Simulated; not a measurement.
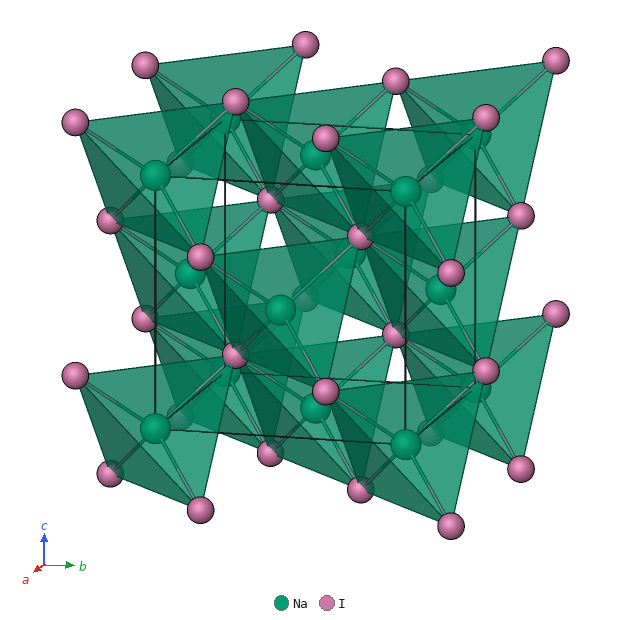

Polyhedral drawing of the structure, looking slightly off an axis. The edges of the conventional unit cell are marked. A few atoms beyond the faces are included.

NaI, space group F-43m (No. 216), a = 7.09 Å, b = 7.09 Å, c = 7.09 Å, α = 90.00°, β = 90.00°, γ = 90.00°.

Method used: DFT, LDA, plane waves, PAW. It ran with a 420 eV plane-wave basis, k-points about 0.26 Å⁻¹ apart, no spin polarisation.

Question: Predict the gap.

Answer: An insulator at this level, with a gap of 3.49 eV, direct.

Question: What is the pressure at this volume?

Answer: The computed pressure is -1.0 GPa (stretched: it would shrink).

Its origin is a structure type filled with these elements by a generator (whether the compound takes this form wasn't checked). Earlier steps of the study, as a rule a relaxation of our own, may have changed the cell and positions, so they can lie some per cent off the listed ones. An electronic-structure calculation with the program was run on it.

Cost: the LDA single point behind this (2 atoms in its input) took 0.96 s of wall time on 2 threads of Intel Xeon 6975P-C (Granite Rapids), with a peak memory of 0.37 GiB. The host was shared, and the program was a development build.
